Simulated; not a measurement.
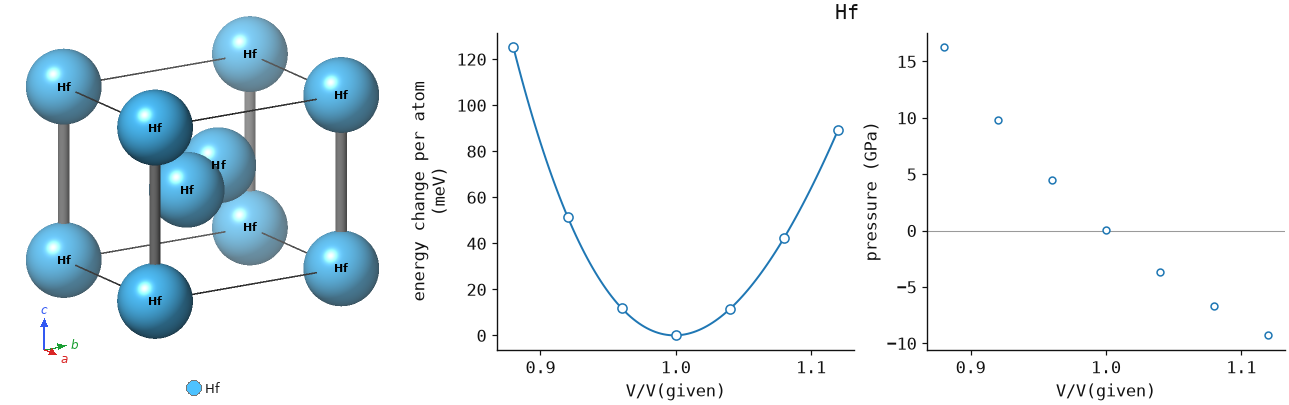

The plot gives the computed energy change per atom and pressure against V/V(given) for Hf, space group P6/mmm (No. 191). The conventional cell is drawn beside the plot.

The given structure:
```yaml
crystal:
  lattice:
    - [5.04142, 0.00000, 0.00000]
    - [-2.52071, 4.36600, 0.00000]
    - [0.00000, 0.00000, 3.12660]
  atoms:
    - { symbol: Hf, position: [0.00000, 0.00000, 0.00000] }
    - { symbol: Hf, position: [0.33333, 0.66667, 0.50000] }
    - { symbol: Hf, position: [0.66667, 0.33333, 0.50000] }
```

Calculation: plane-wave DFT, scalar-relativistic PAW made under PBE with cores redone for the functional, no dispersion; the given relaxed cell is scaled uniformly, energy at zero smearing counts from the unscaled cell, pressure at the given Fermi-Dirac smearing is positive in compression. Level: RPBE, no spin polarisation.

- wave cutoff: 420 eV
- smearing width: 0.1 eV
- k mesh: 8×8×11

V(given) is 22.94 Å³/atom.

Give the fitted equation-of-state parameters.

A third-order Birch–Murnaghan fit gives V0 = 22.92 Å³/atom, B0 = 102 GPa and B′ = 3.6.

How does the pressure vary with V/V(given)?

It falls from 16.24 GPa at V/V(given) 0.88 to −9.30 GPa at 1.12, and changes sign near 1.00.

Cost: 7 timed runs behind this (RPBE equation of state; inputs of 3 atoms) needed 6.5 to 13 s of wall time each (median 7.2 s), on 2 threads of AMD EPYC 7R43 (Zen 3). The hosts were shared, so the times are rough. The program was a development build.
